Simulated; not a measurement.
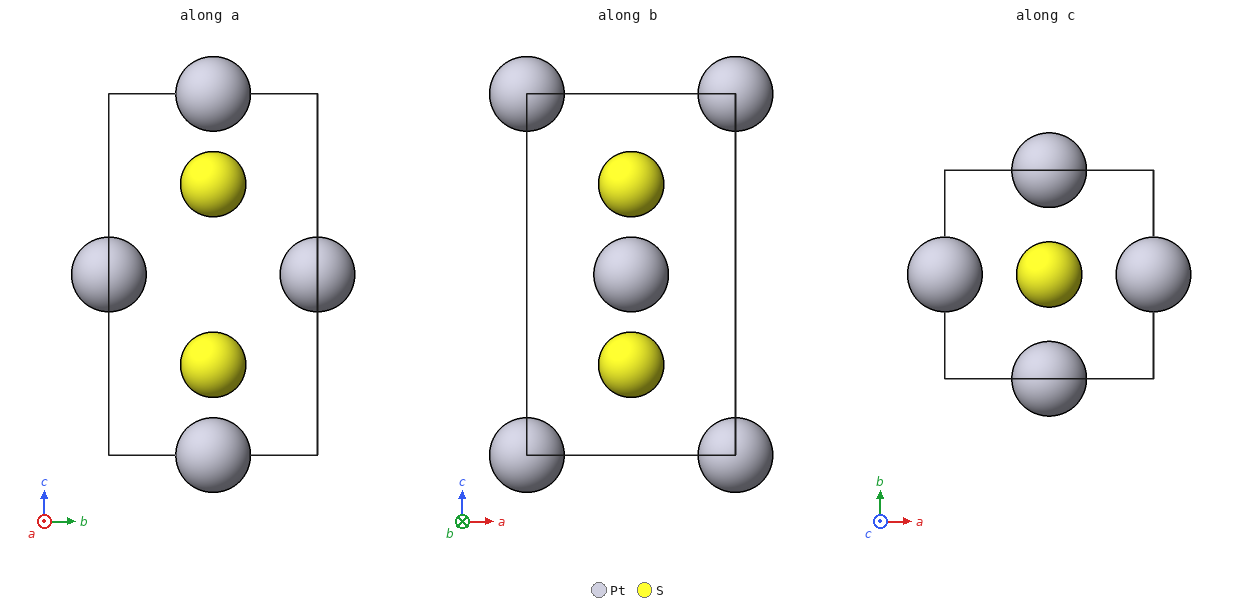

The crystal in a spheres-only representation, seen along the a axis, along the b axis and along the c axis. The parallelepiped is the conventional unit cell.

Lattice parameters: a = 3.5307 Å, b = 3.5307 Å, c = 6.1140 Å, α = 90.000°, β = 90.000°, γ = 90.000°.

Q: Write down what is shown as a CIF in P1 with every atom of the cell.

A:
```cif
data_structure
_symmetry_space_group_name_H-M 'P 1'
_symmetry_Int_Tables_number 1
_cell_length_a 3.5307
_cell_length_b 3.5307
_cell_length_c 6.1140
_cell_angle_alpha 90.000
_cell_angle_beta 90.000
_cell_angle_gamma 90.000
_cell_volume 76.21
loop_
_atom_site_label
_atom_site_type_symbol
_atom_site_fract_x
_atom_site_fract_y
_atom_site_fract_z
_atom_site_occupancy
Pt1 Pt 0.5000 0.0000 0.5000 1
Pt2 Pt 0.0000 0.5000 0.0000 1
S1 S 0.5000 0.5000 0.2500 1
S2 S 0.5000 0.5000 0.7500 1
```

The structure comes from a structure type filled with these elements by a generator (whether the compound takes this form wasn't checked). Earlier steps of the study, as a rule a relaxation of our own, may have changed the cell and positions, so they can lie some per cent off the listed ones. It was run through an electronic-structure code as a DFT input.

Cost: the r2SCAN single point behind this (4 atoms in its input) took 2.2 min of wall time on one thread of Intel Xeon Platinum 8488C (Sapphire Rapids), with a peak memory of 0.95 GiB. Launch command: `dft run input.yaml --threads 1 --pin off --max-ram 2560MiB --backend cpu --events-out ev --progress --plain --runs-dir out`. The host was shared, so the time is rough. The program was a development build.
